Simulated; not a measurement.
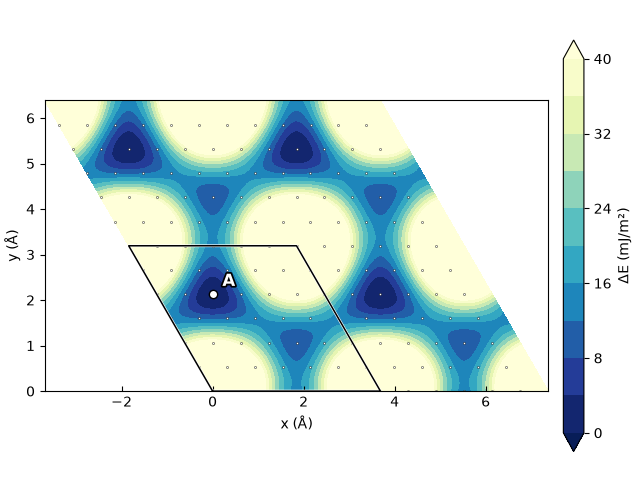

A bilayer of two TiTe₂ sheets of the 1H type, the upper one turned by 180 degrees about the normal (6 atoms in the cell). The upper layer of a bilayer is slid over the lower one; relaxed at each slide: nothing; the origin of the map has Te6 above Te2; the distance between the facing planes is held at 3.73 Å. Places are given modulo a cell vector. The map is drawn in real space over the plane of the slide. Grid: 6 × 6 points; 10 points were computed and 26 follow by symmetry. All energies are given in mJ/m² relative to the lowest grid point. At a held distance the lowest stacking need not be the one that binds best once the distance relaxes. Method: DFT PBE+D3(BJ), scalar-relativistic, plane waves, PAW. Settings: cutoff 420 eV, k-mesh 9×9×1, gaussian smearing 0.05 eV, no spin polarisation.

Drawn: filled contours, dots at the grid points, the outline of one cell of the 2 × 2 shown, one colour for all values above the top of the scale, the point A. Between grid points the surface is interpolated.

### Find the lowest pass out of the well at A.

The easiest path leads from the well at (2/6, 4/6) of the cell vectors to the well at (4/6, 2/6) of the cell vectors, about 9.1 mJ/m² higher. Its highest point lies about 15 mJ/m² above the bottom of the first well on the interpolated surface, at about (0.53, 0.07) of the cell vectors. Seen from the upper well the barrier is about 6.1 mJ/m². This is the barrier on the constrained surface; relaxing the other coordinates would change it.

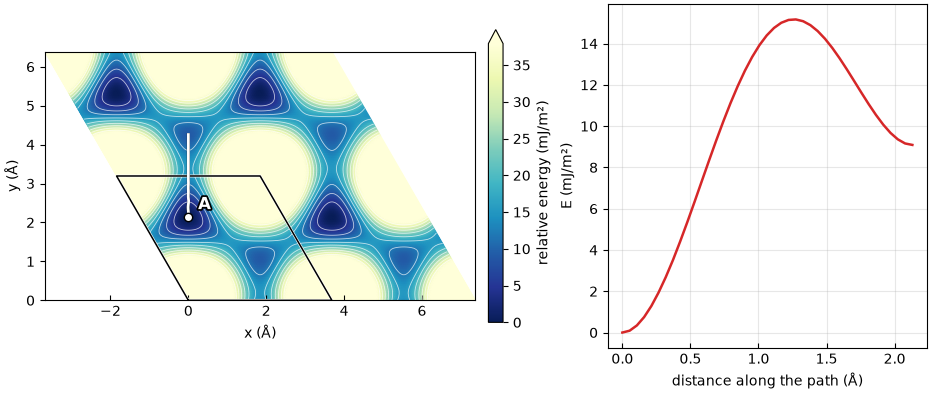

Drawn: a smooth colour map with a few white contour lines, a line along the lowest path, the outline of one cell of the 2 × 2 shown, one colour for all values above the top of the scale, the energy along the path at the right. Between grid points the surface is interpolated.

Run time: the run behind this (6 atoms in its input) needed 5.2 min (wall time) on one thread of Intel Xeon 6975P-C (Granite Rapids). Command: `dft run input.yaml --threads 1 --pin off --max-ram 3072MiB --backend cpu --events-out ev --progress --plain --runs-dir out`. The host was shared, so the time is rough. The program was a development build.
